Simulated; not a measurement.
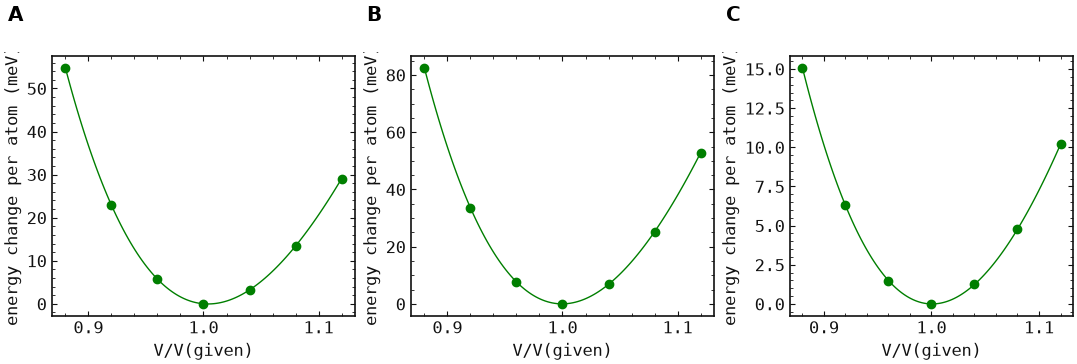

Each panel shows the energy change per atom against V/V(given) for one of these solids: Na, P6/mmm (No. 191), 39.7 Å³/atom; Te, P6_3/mmc (No. 194), 33.5 Å³/atom; Zn, Im-3m (No. 229), 16.1 Å³/atom.

Method: plane-wave DFT, scalar-relativistic PAW made under PBE with cores redone for the functional, no dispersion; the given relaxed cell is scaled uniformly, energy at zero smearing counts from the unscaled cell, pressure at the given Fermi-Dirac smearing is positive in compression. Level: RPBE, no spin polarisation.

### Match the panels to the solids.

A is Zn (energy change per atom from 0.00 meV to 54.76 meV, V0 16.18 Å³/atom, B0 54.1 GPa); B is Te (energy change per atom from 0.00 meV to 82.47 meV, V0 33.52 Å³/atom, B0 43.2 GPa); C is Na (energy change per atom from 0.00 meV to 15.07 meV, V0 39.76 Å³/atom, B0 6.87 GPa).

Time and hardware: 21 timed runs behind this (RPBE equation of state) took 0.98 to 7.5 s of wall time each (median 3.9 s), on 2 threads of Arm Neoverse V1 (where recorded). Some hosts were shared, so the times are rough. The program was a development build.
